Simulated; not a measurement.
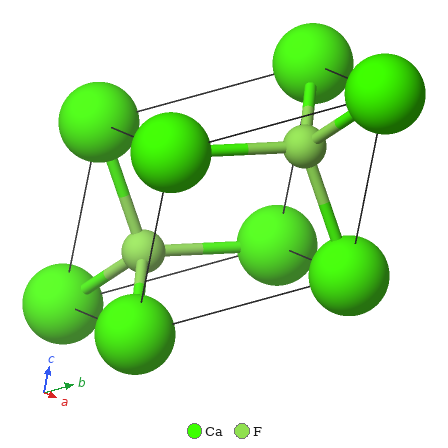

System: CaF₂, space group Fm-3m (No. 225) (cell built by us, not taken from a database). The picture shows the cell.

Input of the run:
```
crystal:
  lattice:
    - [0.0, 2.7195929737, 2.7195929737]
    - [2.7195929737, 0.0, 2.7195929737]
    - [2.7195929737, 2.7195929737, 0.0]
  atoms:
    - { symbol: Ca, position: [0.0, 0.0, 0.0] }
    - { symbol: F, position: [0.25, 0.25, 0.25] }
    - { symbol: F, position: [0.75, 0.75, 0.75] }
kpoints:
  mp_grid: { grid: [6, 6, 6] }
hamiltonian:
  xc: r2scan
scf:
  occupations: { method: fixed }
dielectric: {}
```

Run as:
```bash
dft run input.yaml --threads 4 --pin off --max-ram 7372MiB --backend cpu --events-out ev --progress --plain --runs-dir out
```

How it was computed, with an electronic-structure code: Born effective charges by linear response at the zone centre, in units of the proton charge, Cartesian axes of the given cell; DFT, r2SCAN, plane waves, PAW. Level: r2SCAN, no spin polarisation.

| setting | value |
| --- | --- |
| periodic directions | 3 |
| potentials | PAW |
| wave cutoff | 500 eV |
| k mesh | 6×6×6 |

Predict the mean Born effective charge of each atom. The cases: Ca; F 1; F 2.

The largest in size is that of Ca, 2.35 e, and the charges add up to 0.00 e. The charges are isotropic.

```
atom  mean Born effective charge (e)
  Ca                           2.345
 F 1                          -1.173
 F 2                          -1.173
```

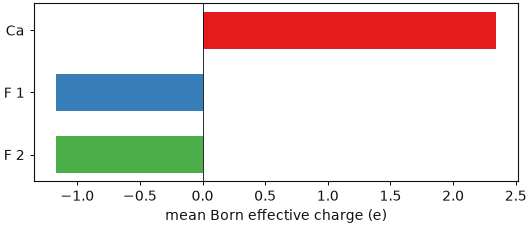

Time and hardware: the run behind this (3 atoms in its input) needed 4.1 s on 4 threads of Arm Neoverse V1, with a peak memory of 0.66 GiB. The host was shared, and the program was a development build.
